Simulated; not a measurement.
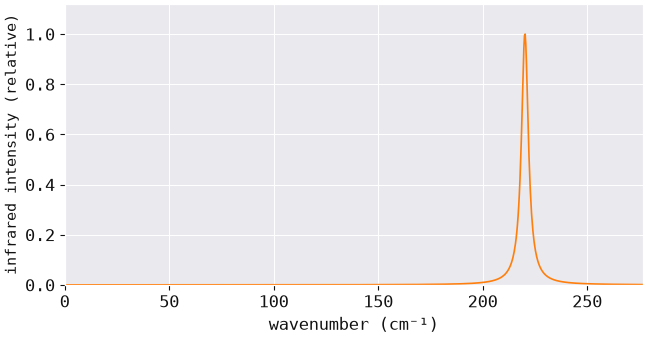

Infrared spectrum of the zone-centre phonons for Na₂S, space group Fm-3m (No. 225) (cell built by us, not taken from a database). Lines are broadened by Lorentzians of 4 cm⁻¹ full width; the spectrum is scaled to its strongest line. These are zero-field (TO) frequencies; inactive modes don't show.

The strongest infrared line is at 220.2 cm⁻¹, the only infrared-active level.

Calculation: infrared-active and silent optical phonons at the zone centre of an insulator with atoms at rest in the given cell, intensity summed over the level, zero macroscopic field, imaginary frequencies are negative; PAW. Level: PBE with D3(BJ), no spin polarisation.

- wave cutoff: 420 eV
- k mesh: 6×6×6
- occupations: fixed
- pressure: 0 GPa

Starting cell:
```yaml
crystal:
  lattice:
    - [0.00000, 3.22120, 3.22120]
    - [3.22120, 0.00000, 3.22120]
    - [3.22120, 3.22120, 0.00000]
  atoms:
    - { symbol: S, position: [0.00000, 0.00000, 0.00000] }
    - { symbol: Na, position: [0.25000, 0.25000, 0.25000] }
    - { symbol: Na, position: [0.75000, 0.75000, 0.75000] }
```

Input file:
```
crystal:
  lattice:
    - [0.0, 3.2212, 3.2212]
    - [3.2212, 0.0, 3.2212]
    - [3.2212, 3.2212, 0.0]
  atoms:
    - { symbol: S, position: [0.0, 0.0, 0.0] }
    - { symbol: Na, position: [0.25, 0.25, 0.25] }
    - { symbol: Na, position: [0.75, 0.75, 0.75] }
basis:
  ecutwfc: 420
kpoints:
  mp_grid: { grid: [6, 6, 6] }
hamiltonian:
  xc: pbe
  dispersion: d3bj
scf:
  occupations: { method: fixed }
output:
  eigenvalues: true
phonons:
  method: dfpt
  dielectric: true
  rigid_motions: translations
  eigenvectors: true
```

Launched with:
```bash
dft run input.yaml --threads 1 --pin off --max-ram 2560MiB --backend cpu --events-out ev --progress --plain --runs-dir out
```

Time and hardware: the PBE+D3(BJ) phonon run behind this took 76 s of wall time on one thread of Arm Neoverse N1. The host was shared, so the time is rough. The program was a development build.
